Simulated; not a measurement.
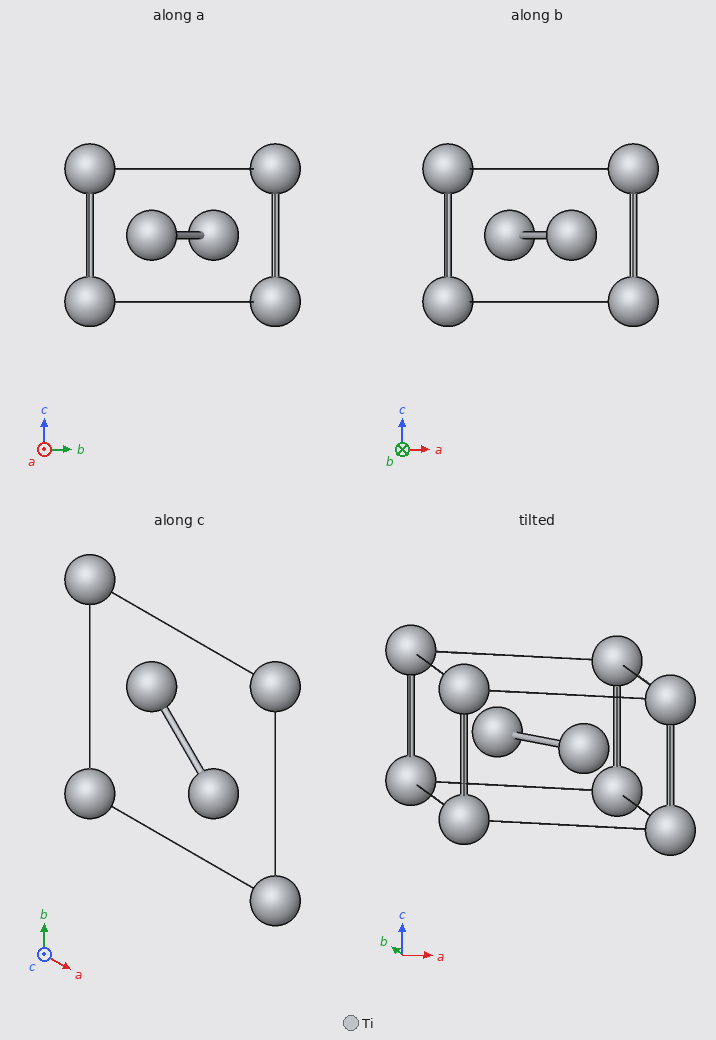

Structure drawing (ball-and-stick), viewed along the a axis, along the b axis, along the c axis and slightly off an axis. The parallelepiped is the conventional unit cell.

Lattice parameters: a = 4.516 Å, b = 4.516 Å, c = 2.799 Å, α = 90.00°, β = 90.00°, γ = 120.00°. Put a along x and b in the xy plane.

Question: Express the structure as a POSCAR file.

Answer:
```
Ti
1.0
     4.516    0.000    0.000
    -2.258    3.911    0.000
     0.000    0.000    2.799
Ti
3
Direct
  0.0000 0.0000 0.0000
  0.3333 0.6667 0.5000
  0.6667 0.3333 0.5000
```

The structure comes from a structure type filled with this element by a generator (whether the element takes this form wasn't checked). It is drawn as it came out of a relaxation with DFT, PBEsol, plane waves (420 eV) with PAW, scalar-relativistic.

Run time: the PBEsol relaxation behind this (3 atoms in its input) took 9.2 s (wall time) on 2 threads (processor not recorded). The program was a development build.
